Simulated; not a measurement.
The input:

```
crystal:
  lattice:
    - [0.0, 2.907178, 2.907178]
    - [2.907178, 0.0, 2.907178]
    - [2.907178, 2.907178, 0.0]
  atoms:
    - { symbol: Lu, position: [0.5, 0.5, 0.5] }
    - { symbol: As, position: [0.0, 0.0, 0.0] }
  symmetry: { tolerance: 0.0003 }
kpoints:
  mp_grid: { grid: [10, 10, 10], shift: [0, 0, 0] }
  band_path:
    path:
      - [0.0, 0.0, 0.0]
      - [0.5, 0.0, 0.5]
      - [0.625, 0.25, 0.625]
      - [0.375, 0.375, 0.75]
      - [0.0, 0.0, 0.0]
      - [0.5, 0.5, 0.5]
      - [0.5, 0.25, 0.75]
      - [0.5, 0.0, 0.5]
    npoints: 20
magnetization:
  spin_polarized: false
scf:
  occupations: { method: fermi_dirac }
  lower_state_search: "off"
  max_iter: 200
hamiltonian:
  pseudopotentials: { kind: paw }
  xc: r2scan
basis:
  ecutwfc: 500
  fft_grid_basis: typed
output:
  forces: true
  stress: true
  eigenvalues: true
  bader: true
  populations: true
  elf: true
  write_potential: true
  volumetric_format: npy
  dos:
    e_range: [-12, 8]
    de: 0.05
    projected: { site_lists: { As: [As], Lu: [Lu] } }
checkpoint:
  read: saved_state
```

Run as:
```bash
dft run input.yaml --threads 1 --pin off --max-ram 2560MiB --backend cpu --events-out ev --progress --plain --runs-dir out
```

What does the calculation give for the electronic structure? The path is Γ–X–U–K–Γ–L–W–X.

A metal: 4 bands cross the Fermi level along this path. Bands cross the Fermi level on Γ–X, X–U, K–Γ, Γ–L and W–X, and not on U–K and L–W. At Γ the nearest levels lie 5.24 eV below and 0.32 eV above the Fermi level.

The structure was built from a prototype or by substitution, so it need not be a known phase. The cell is at −5 GPa in this functional. Spin-orbit coupling is left out, which matters for Lu.

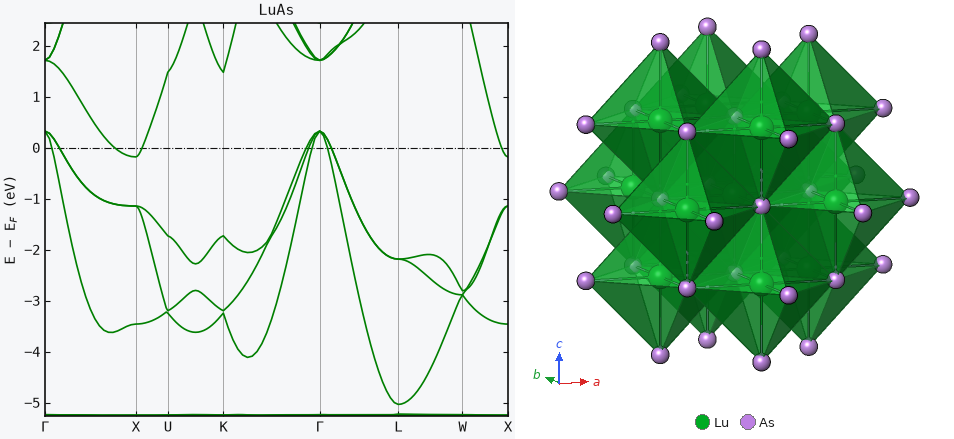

Band structure, beside the structure. Energies are counted from the Fermi level. The path runs straight from each named point to the next.

The run behind this (2 atoms in its input) needed 15 s of wall time on one thread of Intel Xeon 6975P-C (Granite Rapids). The host was shared with other jobs. The program was a development build.
